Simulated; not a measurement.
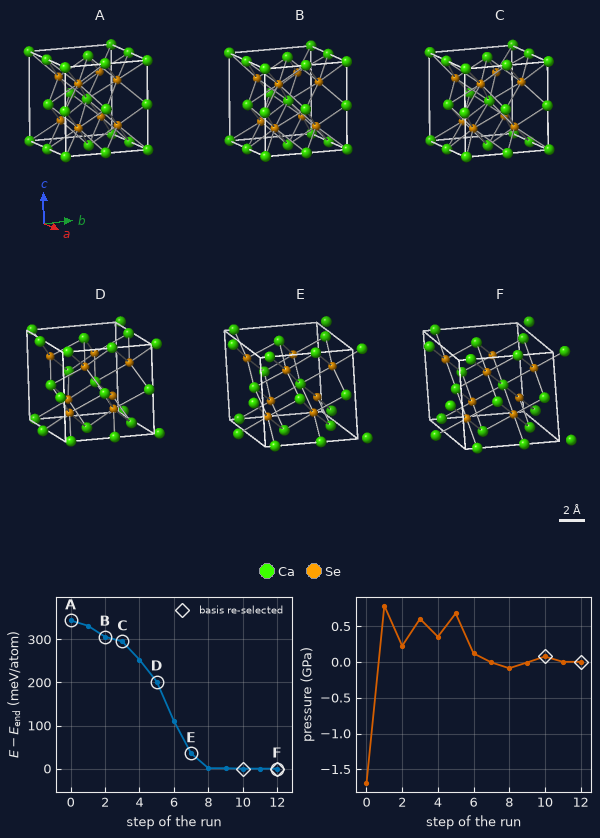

Frames of a relaxation of a crystal of CaSe (built on the CsCl-221 type type), marked on the history of the run. The picture is a ball-and-stick view of the cell of the calculation, reduced to other axes, seen slightly off an axis. Lengths and directions refer to the drawn axes.

Case: shaken.

These are results of an electronic-structure code, DFT, PBEsol, plane waves, PAW, not measurements.

Input file:
```yaml
crystal:
  lattice:
    - [7.2554755252, 0.0634172562, -0.0482701779]
    - [0.0634172562, 7.3259751547, 0.0049841736]
    - [-0.0482701779, 0.0049841736, 7.2759035446]
  atoms:
    - { symbol: Ca, position: [-0.0024748907, 0.0036147789, 0.0016969415] }
    - { symbol: Se, position: [0.2626535144, 0.2567067689, 0.2435889625] }
    - { symbol: Ca, position: [-0.007807937, -0.0026796276, 0.490434106] }
    - { symbol: Se, position: [0.2428766687, 0.2432273388, 0.750255752] }
    - { symbol: Ca, position: [-0.0157861326, 0.4962909912, 0.0013532814] }
    - { symbol: Se, position: [0.2473310413, 0.7507809282, 0.2705807331] }
    - { symbol: Ca, position: [0.0026302024, 0.5071233992, 0.4970242334] }
    - { symbol: Se, position: [0.251838478, 0.7452467433, 0.7601684187] }
    - { symbol: Ca, position: [0.5041786431, 0.0038926119, -0.0054512053] }
    - { symbol: Se, position: [0.7515763165, 0.2496018403, 0.2692364317] }
    - { symbol: Ca, position: [0.5104750085, 0.0002034513, 0.4952810023] }
    - { symbol: Se, position: [0.7577460787, 0.2443534695, 0.7390699741] }
    - { symbol: Ca, position: [0.5053923164, 0.5053632837, 0.0086776338] }
    - { symbol: Se, position: [0.7632544224, 0.7445656338, 0.2612695975] }
    - { symbol: Ca, position: [0.4897577807, 0.4850018442, 0.4884992456] }
    - { symbol: Se, position: [0.7543530732, 0.7508295803, 0.744845767] }
kpoints:
  mp_grid: { grid: [4, 4, 4] }
hamiltonian:
  xc: pbesol
scf:
  occupations: { method: fermi_dirac, width: 0.05 }
relax:
  f_tol: 0.01
  cell: {}
  max_steps: 120
output:
  write_density: true
  write_potential: true
  elf: true
  volumetric_format: npy
```

Question: Describe the path.

Answer: Ca15 moves most relative to the cell: 1.15 Å roughly along +b. Largest moves by element: Ca 1.15 Å, Se 1.14 Å. Cell: a 7.256 → 7.187 Å (−0.9 %), b 7.276 → 8.298 Å (+14.0 %), c 7.326 → 7.187 Å (−1.9 %), β 91.0° → 109.5°, γ 90.8° → 90.0°. Volume +4.5 %. Some distances before and after: Se2–Ca15 2.952 → 5.081 Å, Ca3–Se14 3.002 → 5.081 Å, Ca11–Se12 3.098 → 5.081 Å, Ca1–Se4 3.128 → 5.082 Å. Near contacts open: Ca11–Se12 (3.10 → 5.08 Å), Ca13–Se16 (3.22 → 5.08 Å), Ca1–Se16 (3.17 → 5.08 Å), Ca1–Se4 (3.13 → 5.08 Å). Among the angles between lasting bonds that change: Ca5–Se12–Ca9 106.5° → 180.0°, Se4–Ca3–Se16 107.5° → 180.0°, Ca1–Se14–Ca13 108.2° → 180.0°. The space group (tolerance 0.01 Å) goes from P1 (No. 1) to Fm-3m (No. 225). After 10 accepted moves (12 points after the start) the energy has fallen by 344 meV per atom. Largest force component: 0.62 eV/Å at the start, 0.00019 eV/Å at the end. Pressure: −1.70 GPa at the start and 0.00 GPa at the end. The SCF was repeated twice at an unchanged geometry on a basis and grid sized afresh for the cell, which shifted the energy by 1.0 meV per atom at most. Cost: 110 s on 1 × NVIDIA H100 80GB HBM3 with 2 threads of AMD EPYC 7R13 Processor (Zen 3) (shared host), peak memory 1.3 GiB. Energy changes below include the shifts from bases selected anew. From step 0 to 2: Se12 moves most (0.28 Å), volume −3.5 %, energy −37.8 meV per atom. From step 2 to 3: Se16 moves most (0.20 Å), volume +1.6 %, energy −10.9 meV per atom. From step 3 to 5: Se atoms move most (0.42 Å), volume +7.4 %, energy −93.1 meV per atom. From step 5 to 7: Ca atoms move most (0.45 Å), energy −167 meV per atom. From step 7 to 12: Ca5 moves most (0.23 Å), volume −0.6 %, energy −35.5 meV per atom.
